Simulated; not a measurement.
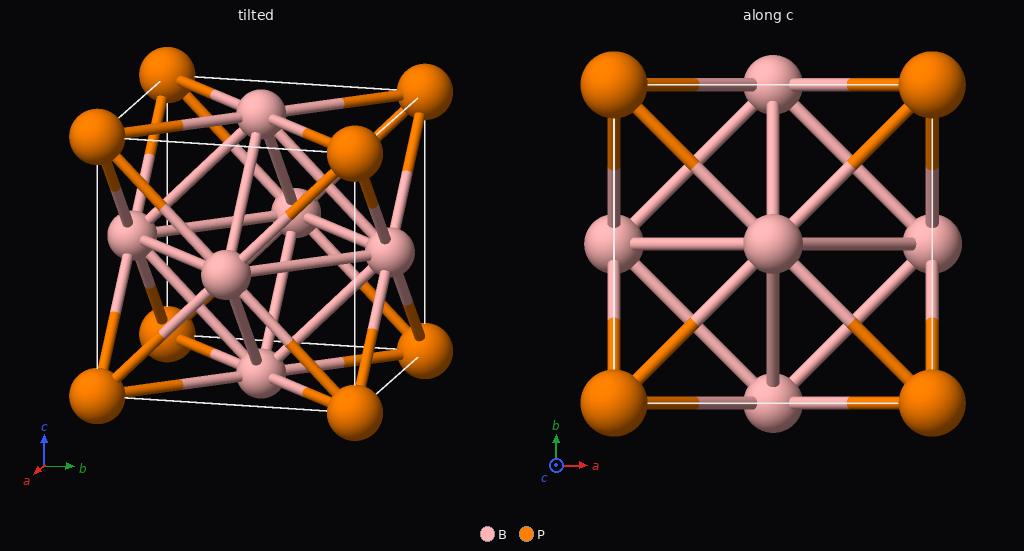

Ball-and-stick model, viewed slightly off an axis and along the c axis. The edges of the conventional unit cell are marked. Cell: a = 3.14 Å, b = 3.14 Å, c = 3.14 Å, α = 90.00°, β = 90.00°, γ = 90.00°.

The cell started as a structure type filled with these elements by a generator (whether the compound takes this form wasn't checked). Earlier steps of the study may have refined or changed the cell and positions. It went into a calculation with the program.

### In words:

Formula: B₃P. The lattice is primitive cubic and the space group Pm-3m (No. 221). In terms of structure types, this is Cu₃Au (L1₂) type. The cell has 4 atoms, namely 3 B, 1 P. B is coordinated by eight B and four P in a cuboctahedral arrangement (about 2.2 Å to B, 2.2 Å to P). P is linked to twelve B in a cuboctahedral arrangement at about 2.2 Å. The bonds build a three-dimensional framework.

Method used: DFT PBE, scalar-relativistic, plane waves, PAW. It ran with a cutoff energy of 420 eV, a 14×14×14 k-point grid, Gaussian smearing of 0.1 eV, no spin polarisation.

### How large a gap does the method give, if there is one?

No gap: in this calculation bands cross the Fermi level.

### List the Bader charges.

B +0.06 e; P -0.17 e.

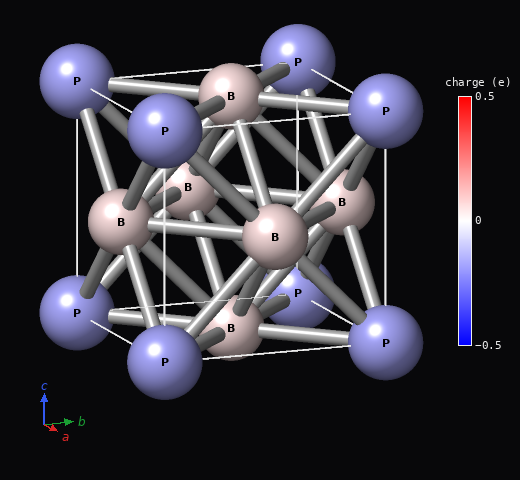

The atoms coloured by those charges. The run's cell of 4 atoms is drawn.

### Is the structure in equilibrium?

Yes. All forces vanish to within 0.01 eV/Å. The pressure is 0.0 GPa, close to zero.

Cost: the PBE single point behind this (4 atoms in its input) took 29 s on one thread of Arm Neoverse V2, with a peak memory of 0.32 GiB. Launch command: `dft run input.yaml --threads 1 --pin off --max-ram 2560MiB --backend cpu --events-out ev --progress --plain --runs-dir out`. The host was shared, so the time is rough. The program was a development build.
